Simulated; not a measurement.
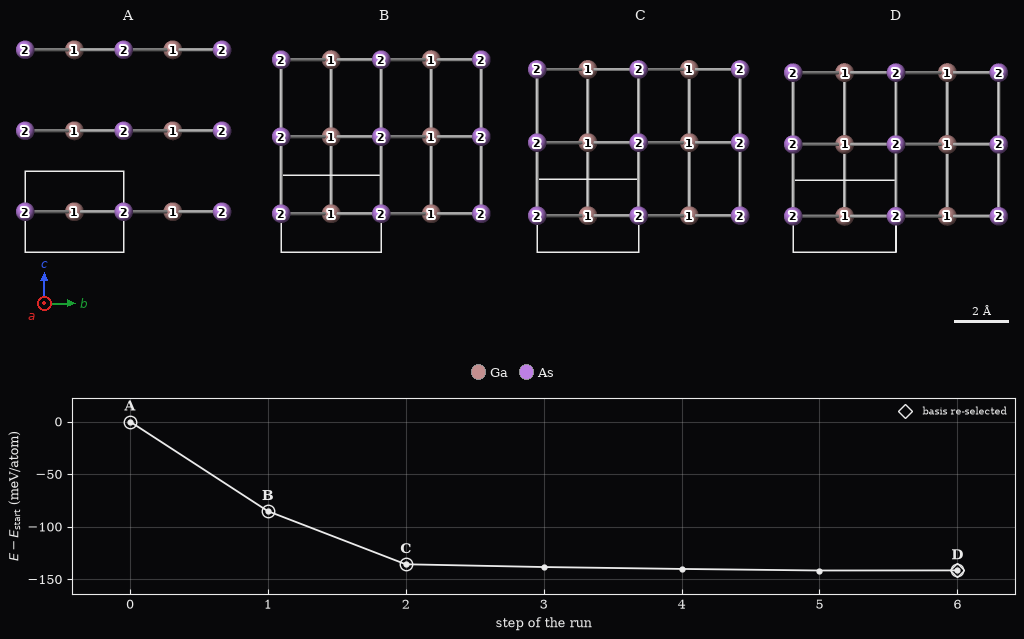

Frames of a relaxation of solid GaAs (a generated structure, set up in P4/mmm) (coarse preliminary run), marked on the history of the run. The picture is a ball-and-stick view of the cell of the calculation, repeated 1 × 2 × 3 with one cell outlined, seen along the a axis.

These are results of DFT PBE, scalar-relativistic, plane waves, PAW, not measurements.

The input:
```yaml
crystal:
  lattice:
    - [3.6840640197, 0.0, 0.0]
    - [0.0, 3.6840640197, 0.0]
    - [0.0, 0.0, 3.0294162984]
  atoms:
    - { symbol: Ga, position: [0.5, 0.5, 0.5] }
    - { symbol: As, position: [0.0, 0.0, 0.5] }
basis:
  ecutwfc: 420
kpoints:
  mp_grid: { grid: [6, 6, 6] }
hamiltonian:
  xc: pbe
scf:
  occupations: { method: gaussian, width: 0.1 }
  lower_state_search: "off"
output:
  forces: true
  stress: true
  eigenvalues: true
relax:
  adjacent_minimum: "off"
  f_tol: 0.04
  max_steps: 70
  cell: { stress_tol: 0.4 }
```

Command:
```bash
dft run input.yaml --threads 1 --pin off --max-ram 2048MiB --backend cpu --events-out ev --progress --plain --runs-dir out
```

Question: Describe the path.

Answer: No atom moves by more than 0.005 Å relative to the cell. Cell: a = b 3.684 → 3.847 Å (+4.4 %), c 3.029 → 2.689 Å (−11.2 %). Volume −3.2 %. Some distances before and after: As2–As2 3.029 → 2.689 Å, Ga1–Ga1 3.029 → 2.689 Å, Ga1–As2 2.605 → 2.720 Å. The space group stays P4/mmm (No. 123). The energy falls by 142 meV per atom in 5 accepted moves (6 points after the start). All forces vanish by symmetry, so only the cell relaxes. Pressure: 0.87 GPa at the start and −0.19 GPa at the end. The SCF was repeated once at an unchanged geometry on a basis and grid sized afresh for the cell, which shifted the energy by 0.1 meV per atom at most. Energy changes below include the shifts from bases selected anew. From step 0 to 1: volume −1.7 %, energy −85.2 meV per atom. From step 1 to 2: volume −2.5 %, energy −50.5 meV per atom. From step 2 to 6: volume +0.9 %, energy −5.8 meV per atom.

```
step  E − E(0), meV/atom  pressure, GPa  volume, Å³/atom                      note
   0                0.00           0.87           20.558                          
   1              -85.20          -0.13           20.212                          
   2             -135.74           0.36           19.717                          
   3             -138.37           1.20           19.566                          
   4             -140.18          -1.00           20.171                          
   5             -141.67          -0.19           19.892                          
   6             -141.57          -0.19           19.892  same geometry, new basis
```

Cost: the PBE cell relaxation behind this (2 atoms in its input) took 13 s on one thread of Arm Neoverse V2, with a peak memory of 0.33 GiB. The host was shared, so the time is rough. The program was a development build.
